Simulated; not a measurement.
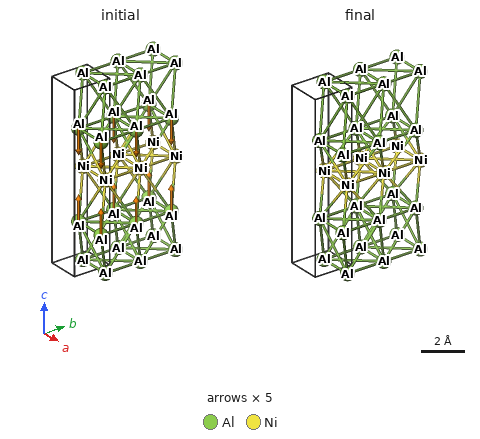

The structure of a crystal of Al$_{3}$Ni (a generated structure, set up in P-6m2) (coarse preliminary run) before (left) and after (right) a relaxation, at one scale. The orange arrows give the displacements (the part carried along by the change of the cell is left out), 5 times their true length.

Style: ball-and-stick. Shown: the cell of the calculation, repeated 2 × 3 × 1 with one cell outlined, slightly off an axis.

Computed with an electronic-structure code, DFT PBE, scalar-relativistic, plane waves, PAW.

The input:
```yaml
crystal:
  lattice:
    - [2.70300913, 0.0, 0.0]
    - [-1.35150457, 2.34087457, 0.0]
    - [0.0, 0.0, 8.99406369]
  atoms:
    - { symbol: Al, position: [0.33333333, 0.66666667, 0.0] }
    - { symbol: Al, position: [0.66666667, 0.33333333, 0.25] }
    - { symbol: Al, position: [0.66666667, 0.33333333, 0.75] }
    - { symbol: Ni, position: [0.33333333, 0.66666667, 0.5], spin: 2.0 }
basis:
  ecutwfc: 420
kpoints:
  mp_grid: { grid: [6, 6, 2] }
hamiltonian:
  xc: pbe
scf:
  occupations: { method: gaussian, width: 0.1 }
  lower_state_search: "off"
output:
  forces: true
  stress: true
  eigenvalues: true
  populations: true
magnetization:
  spin_polarized: true
relax:
  adjacent_minimum: "off"
  f_tol: 0.04
  max_steps: 70
  cell: { stress_tol: 0.4 }
```

Run as
```bash
dft run input.yaml --threads 1 --pin off --max-ram 2560MiB --backend cpu --events-out ev --progress --plain --runs-dir out
```

**Summarise the run.**

The energy falls by 0.639 eV per cell of the calculation in 5 accepted moves (6 points after the start). The largest force component goes from 1.7 to 0.0039 eV/Å. The pressure goes from 2.14 to 0.14 GPa. The SCF was repeated once at an unchanged geometry on a basis and grid sized afresh for the cell, which shifted the energy by 1.8 meV per cell of the calculation at most. The largest moves relative to the cell, 0.27 Å, are those of Al2 and Al3. Al3 goes along −c. Ni stays in place. The volume changes by +2.6 %, with a = b 2.703 → 2.807 Å (+3.8 %), c 8.994 → 8.562 Å (−4.8 %). Near-neighbour distances that change, for instance: Al2–Ni4 2.737 → 2.478 Å, Al1–Al2 2.737 → 2.901 Å, Ni4–Ni4 2.703 → 2.807 Å, Al1–Al1 2.703 → 2.807 Å. The space group stays P-6m2 (No. 187). The program noted that the starting moments weren't kept. The run took 35 s on 1 thread of Arm Neoverse V2, on a shared host, peak memory 0.32 GiB.

Limits of the set-up: the k-point mesh may be coarse for a cell with partly filled bands.
